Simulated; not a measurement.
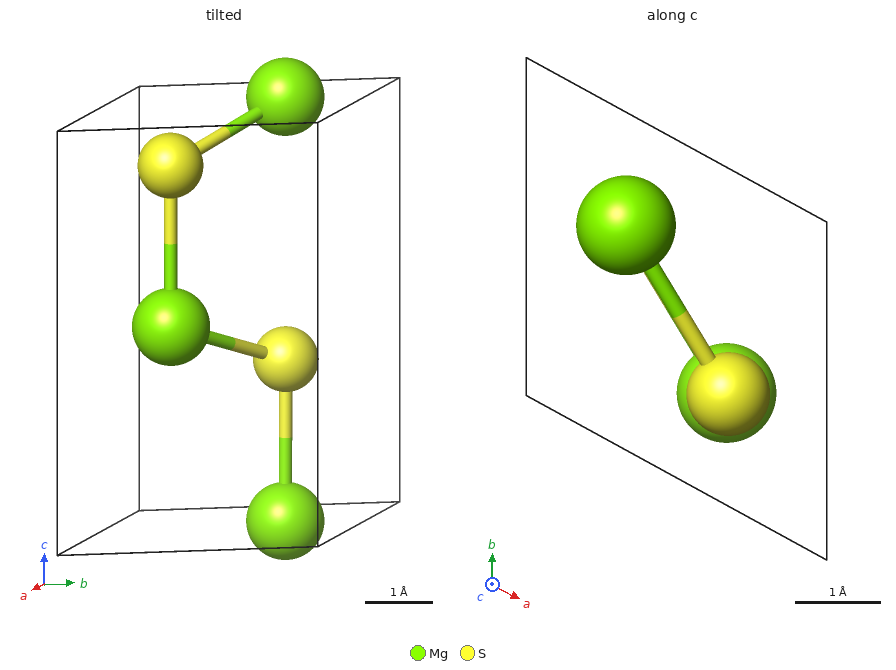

A ball-and-stick rendering, viewed slightly off an axis and along the c axis. One unit cell is framed, with atoms on its boundary repeated.

MgS, a = 4.029 Å, b = 3.976 Å, c = 6.454 Å, α = 90.00°, β = 90.00°, γ = 118.71°. Strictly the space group is P2_1 (No. 4, within 0.01 Å). It is a distorted form of a primitive hexagonal structure, space group P6_3mc (No. 186) within 0.25 Å: wurtzite. The cell started as a structure type filled with these elements by a generator (whether the compound takes this form wasn't checked). The cell was then strained or its atoms displaced on purpose. It was run through an electronic-structure code as a DFT input.

This one geometry was computed with an electronic-structure code (DFT, plane waves, PAW) at three levels of theory: r2SCAN, PBE and HSE06. It was relaxed with r2SCAN and then strained.

**How does the band gap change with the level of theory?**

PBE: a gap of 3.47 eV, direct; r2SCAN: a gap of 4.14 eV, direct; HSE06: a gap of 4.53 eV, direct.

**Collect the results in a table.**

| level | cutoff (eV) | k-mesh of the run's cell | gap (eV) | pressure (GPa) |
| --- | --- | --- | --- | --- |
| r2SCAN | 500 | 12×12×4 | 4.14 | 0.0 |
| PBE | 420 | 12×12×4 | 3.47 | 1.0 |
| HSE06 | 420 | 6×6×4 | 4.53 | 0.0 |

Gaps are taken on the k-mesh, the band path or extra points of each run.

Wall time of the runs with 4 atoms in the input: PBE single point, 18 s; r2SCAN single point, 44 s; HSE06 single point, 3.5 min. They ran on 2 threads of Arm Neoverse V2. Launch command: `dft run input.yaml --threads 2 --pin off --max-ram 2211MiB --backend cpu --events-out ev --progress --plain --runs-dir out`. The times give a sense of scale, and aren't a controlled comparison. The hosts were shared with other jobs. The program was a development build.
